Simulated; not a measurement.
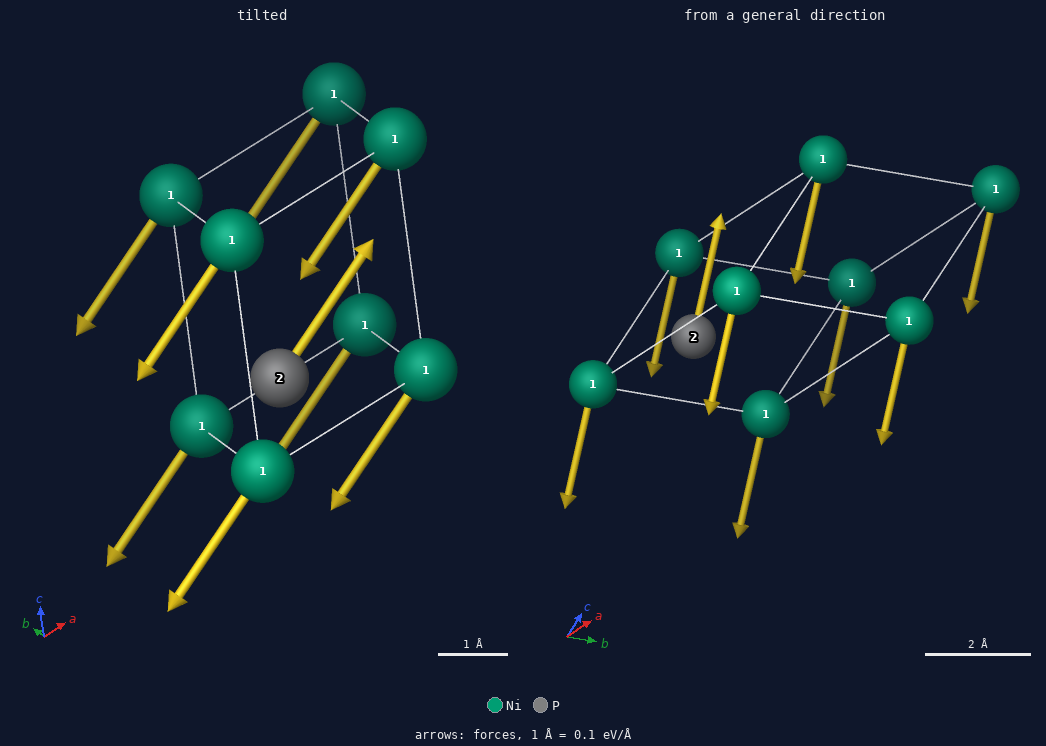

This spheres-only model is shown slightly off an axis and from a general direction. Thin lines show the simulation cell, with boundary atoms drawn in all their periodic places. The arrows are the computed forces on the atoms.

System: NiP. The numbers come from DFT PBE, scalar-relativistic, plane waves, PAW, using 420 eV cutoff, the zone sampled with 12×12×12 points, Gaussian smearing of 0.05 eV, collinear spins.

### Is the structure at a minimum of the energy?

No. The atoms still feel forces of up to about 0.2 eV/Å, far above a usual threshold of 0.01 to 0.03 eV/Å.

### Name the atom under the greatest force.

Ni1 and P2, about 0.2 eV/Å.

The structure was taken from a structure type filled with these elements by a generator (whether the compound takes this form wasn't checked). The cell was then strained or its atoms displaced on purpose. An electronic-structure calculation with the program was run on it.

Run time: the PBE single point behind this (2 atoms in its input) needed 15 s of wall time on 2 threads of Arm Neoverse V2, with a peak memory of 0.53 GiB. The host was shared, and the program was a development build.
